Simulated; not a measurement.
Band-structure calculation, with input and output: TaO₂ (part 2 of 2)

The same run, continued: TaO₂ (3 atoms in the cell); DFT, PBE, PAW with the program's default frozen-core files, scalar-relativistic, no spin polarisation; cutoff 420 eV, 15×15×7 k-mesh, Fermi–Dirac smearing of 0.03 eV. It belongs to a series of runs on one base structure; here: PAW files in place of LAPW.

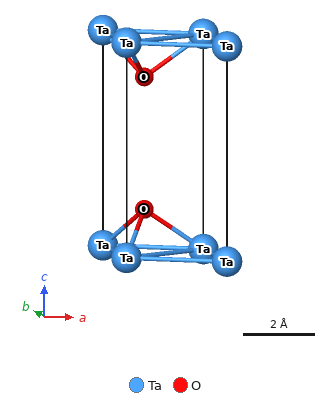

Fig. 1: The input geometry (ball-and-stick view of the cell of the calculation, seen slightly off an axis).

**File rho_z.tsv**
```
# z_ang	rho[e/angstrom^3]
# format = dft-planar-average/11
# lattice	2.976572391	0.000000000	0.000000000
# lattice	-1.488286196	2.577787307	0.000000000
# lattice	0.000000000	0.000000000	6.142180464
# sites	3
# site	73	0.000000000	-0.000000000	0.000000000
# site	8	0.000000000	1.718524871	1.180827838
# site	8	0.000000000	1.718524871	4.961352625
0.000000	1.243526e0
0.136493	1.226335e0
0.272986	1.162550e0
0.409479	1.043728e0
0.545972	9.051095e-1
0.682464	8.191903e-1
0.818957	8.307055e-1
0.955450	9.045086e-1
1.091943	9.601982e-1
1.228436	9.406005e-1
1.364929	8.279392e-1
1.501422	6.366890e-1
1.637915	4.252400e-1
1.774408	2.585806e-1
1.910901	1.528879e-1
2.047393	8.983706e-2
2.183886	5.271531e-2
2.320379	3.120039e-2
2.456872	1.850336e-2
2.593365	1.131062e-2
2.729858	7.110955e-3
2.866351	4.865807e-3
3.002844	3.815224e-3
3.139337	3.815224e-3
3.275830	4.865807e-3
3.412322	7.110955e-3
3.548815	1.131062e-2
3.685308	1.850336e-2
3.821801	3.120039e-2
3.958294	5.271531e-2
4.094787	8.983706e-2
4.231280	1.528879e-1
4.367773	2.585806e-1
4.504266	4.252400e-1
4.640759	6.366890e-1
4.777251	8.279392e-1
4.913744	9.406005e-1
5.050237	9.601982e-1
5.186730	9.045086e-1
5.323223	8.307055e-1
5.459716	8.191903e-1
5.596209	9.051095e-1
5.732702	1.043728e0
5.869195	1.162550e0
6.005688	1.226335e0
```

**File v_z.tsv**
```
# z_ang	v_es[eV]	v_tot[eV]
# format = dft-planar-average/11
# xc	pbe
# density_cutoff_ev	1680
# datasets	Ta=:simpson_from_first_knot:soft	O=:simpson_from_first_knot:soft
# lattice	2.976572391	0.000000000	0.000000000
# lattice	-1.488286196	2.577787307	0.000000000
# lattice	0.000000000	0.000000000	6.142180464
# sites	3
# site	73	0.000000000	-0.000000000	0.000000000
# site	8	0.000000000	1.718524871	1.180827838
# site	8	0.000000000	1.718524871	4.961352625
0.000000	-1.386590e1	-2.920851e1
0.136493	-1.311434e1	-2.833678e1
0.272986	-1.112018e1	-2.607587e1
0.409479	-8.249185e0	-2.284606e1
0.545972	-5.736970e0	-1.986902e1
0.682464	-4.210357e0	-1.787817e1
0.818957	-3.019061e0	-1.623794e1
0.955450	-1.928165e0	-1.476853e1
1.091943	-7.874818e-1	-1.327085e1
1.228436	6.962138e-1	-1.135979e1
1.364929	2.728222e0	-8.740198e0
1.501422	5.214799e0	-5.418412e0
1.637915	7.851406e0	-1.744295e0
1.774408	1.047910e1	2.088914e0
1.910901	1.228965e1	5.064635e0
2.047393	1.301468e1	6.853639e0
2.183886	1.344746e1	8.146336e0
2.320379	1.371132e1	9.141232e0
2.456872	1.387037e1	9.823042e0
2.593365	1.396218e1	1.036225e1
2.729858	1.401775e1	1.067691e1
2.866351	1.404687e1	1.114964e1
3.002844	1.406040e1	1.266202e1
3.139337	1.406040e1	1.266202e1
3.275830	1.404687e1	1.114964e1
3.412322	1.401775e1	1.067691e1
3.548815	1.396218e1	1.036225e1
3.685308	1.387037e1	9.823042e0
3.821801	1.371132e1	9.141232e0
3.958294	1.344746e1	8.146336e0
4.094787	1.301468e1	6.853639e0
4.231280	1.228965e1	5.064635e0
4.367773	1.047910e1	2.088914e0
4.504266	7.851406e0	-1.744295e0
4.640759	5.214799e0	-5.418412e0
4.777251	2.728222e0	-8.740198e0
4.913744	6.962138e-1	-1.135979e1
5.050237	-7.874818e-1	-1.327085e1
5.186730	-1.928165e0	-1.476853e1
5.323223	-3.019061e0	-1.623794e1
5.459716	-4.210357e0	-1.787817e1
5.596209	-5.736970e0	-1.986902e1
5.732702	-8.249185e0	-2.284606e1
5.869195	-1.112018e1	-2.607587e1
6.005688	-1.311434e1	-2.833678e1
```

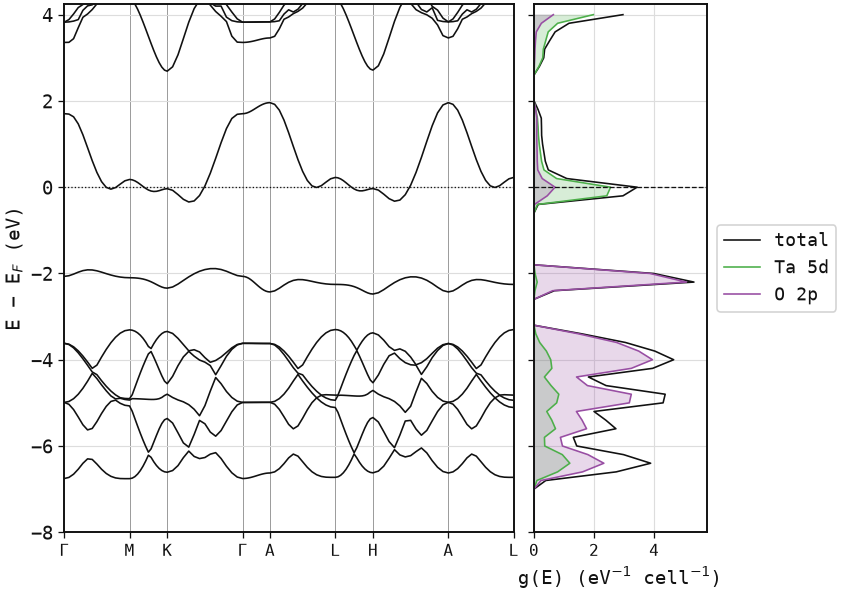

Fig. 2: Band structure along Γ–M–K–Γ–A–L–H–A–L and density of states (projected on Löwdin-orthogonalised atomic shells), with energies from the Fermi level. Bands cross the Fermi level: a metal at this level of theory.

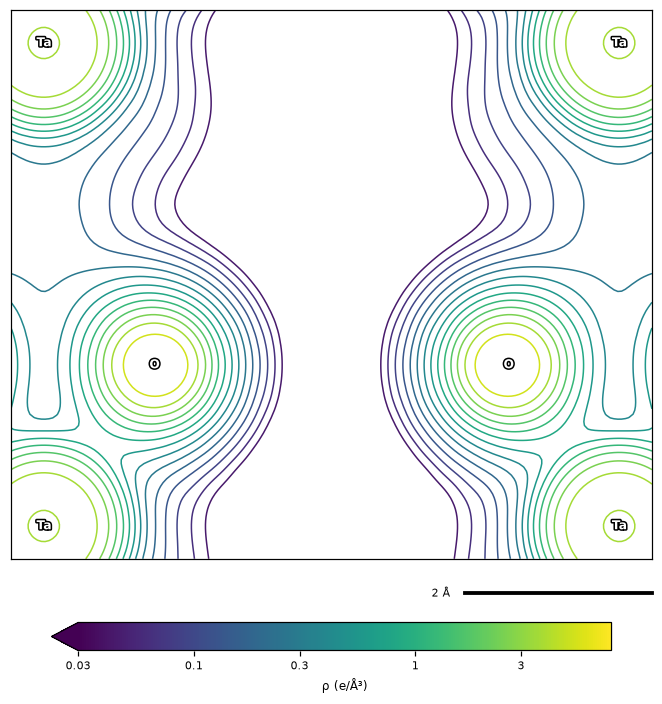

Fig. 3: Valence electron density on the (110) plane of the conventional cell. Atoms in the plane: Ta and O. Ta–O (2.09 Å): ρ is about 0.73 e/Å³ halfway. The density dies away to nearly zero in the voids. The plotted fields are those of the smooth pseudo-waves, so they aren't physical inside the PAW spheres.

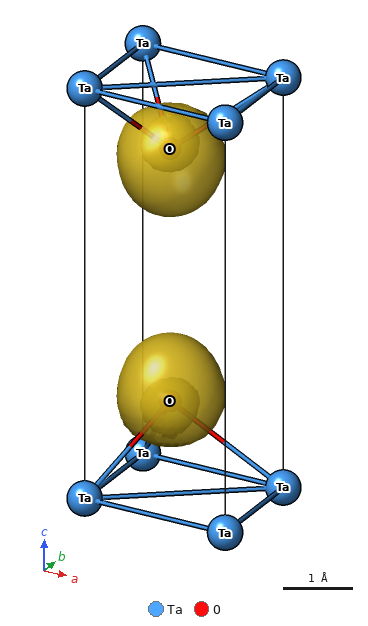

Fig. 4: Isosurface of the electron localisation function at 0.75 (yellow), seen slightly off an axis. Only the valence region is drawn (cores and ρ < 0.01 e/Å³ removed). Sticks mark near contacts. The outline is the cell set on symmetry axes. Along the contacts the grid gives the following. Ta–O (2.09 Å): the ELF peaks at about 0.80 in the valence shell of O, 0.6 Å from its nucleus, and drops to about 0.20 between the two atoms; no shared pair; the contact is polar. Ta–Ta (2.98 Å): the ELF is about 0.20 at the midpoint (no shared electron pair).

The run was set up as follows.

**Input file**
```yaml
crystal:
  lattice:
    - [2.9765723914, 0.0, 0.0]
    - [-1.4882861957, 2.5777873072, 0.0]
    - [0.0, 0.0, 6.1421804637]
  atoms:
    - { symbol: Ta, position: [0.0, 0.0, 0.0] }
    - { symbol: O, position: [0.3333333333, 0.6666666667, 0.1922489652] }
    - { symbol: O, position: [0.3333333333, 0.6666666667, 0.8077510348] }
kpoints:
  mp_grid: { grid: [15, 15, 7] }
  band_path:
    path:
      - [0.0, 0.0, 0.0]
      - [0.5, 0.0, 0.0]
      - [0.3333333333, 0.3333333333, 0.0]
      - [0.0, 0.0, 0.0]
      - [0.0, 0.0, 0.5]
      - [0.5, 0.0, 0.5]
      - [0.3333333333, 0.3333333333, 0.5]
      - [0.0, 0.0, 0.5]
      - [0.5, 0.0, 0.5]
    npoints: 14
scf:
  occupations: { method: fermi_dirac, width: 0.03 }
hamiltonian:
  xc: pbe
  pseudopotentials: { kind: paw }
output:
  forces: true
  stress: true
  eigenvalues: true
  efg: { contact_densities: true }
  populations: true
  bader: true
  dos: { projected: true, de: 0.2, e_range: [-14, 8] }
  write_density: true
  write_potential: true
  elf: true
  volumetric_format: npy
```

Command:
```bash
dft run input.yaml --threads 1 --pin off --max-ram 3072MiB --backend cpu --events-out ev --progress --plain --runs-dir out
```

**Summary**

- outcome: converged
- space group (tolerance 0.01 Å): P-6m2 (187)
- electrons treated: 25
- free energy: −11069.0799 eV
- Fermi energy: 7.342 eV
- pressure: −0.01 GPa
- field gradient V_zz (10²¹ V/m²): Ta 9.25, O −4.32, O −4.32
- electronic character: metal
- largest force (length of the vector): 0.001 eV/Å
- hardware: 1 thread of AMD EPYC (Zen 3), 192 GiB of memory available, shared host
- wall time: 57 s
- peak memory: 0.49 GiB

Warnings of the run: the field gradients leave out spin–orbit coupling. Spin–orbit coupling is left out, which matters for Ta. The cell holds an odd number of electrons but the run has no spin polarisation.
